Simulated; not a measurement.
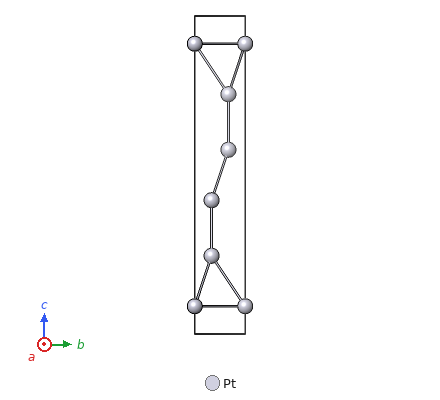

The structure, seen along [100]; the drawing may span several cells.

Structure (in its standard cell), the end point of a relaxation with the program, DFT PBE, scalar-relativistic, plane waves, PAW; the starting structure was generated, so it need not be a known form of this composition:

```
Pt
1.0
     2.74128    0.00000    0.00000
    -1.37064    2.37402    0.00000
     0.00000    0.00000   14.98504
Pt
6
Direct
  0.33333 0.66667 0.75399
  0.00000 0.00000 0.91267
  0.00000 0.00000 0.08733
  0.66667 0.33333 0.24601
  0.66667 0.33333 0.42066
  0.33333 0.66667 0.57934
```

### Predict the [100] zone-axis pattern (200 kV, kinematic, B = 0.5 Å²).

The spots form an oblique net whose two shortest vectors correspond to d = 5.00 Å and 2.34 Å, 81.0° apart. They are 0 0 3 (weak) and 0 -1 1. The pattern has symmetry 2. The lattice centring (R) removes all reflections that break −h + k + l = 3n.

Strongest reflections with d > 0.93 Å, one of each family (|F|² from tabulated Gaussian fits of the electron scattering factors, times a small damping for the curvature of the Ewald sphere):

| hkl | d (Å) | I (strongest = 100) |
| --- | --- | --- |
| 0 0 6 | 2.498 | 100 |
| 0 1 -1 | 2.345 | 68 |
| 0 1 5 | 1.861 | 55 |
| 0 1 -7 | 1.590 | 28 |
| 0 0 12 | 1.249 | 26 |
| 0 1 -4 | 2.005 | 25 |

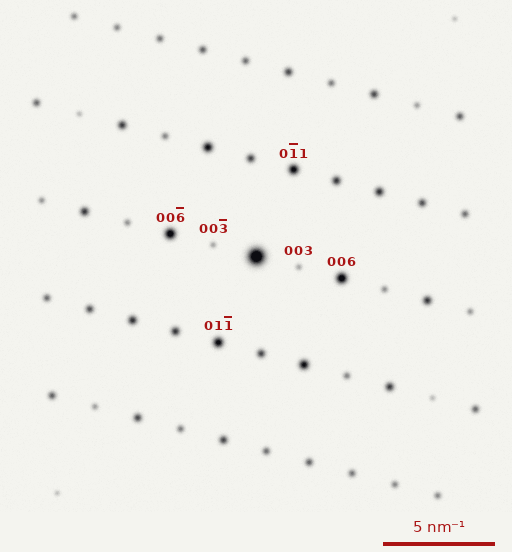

Calculated pattern, seen from the source side with [100] pointing towards the source.

Time and hardware: the PBE cell relaxation behind this (2 atoms in its input) needed 90 s of wall time on one thread (processor not recorded). The program was a development build.
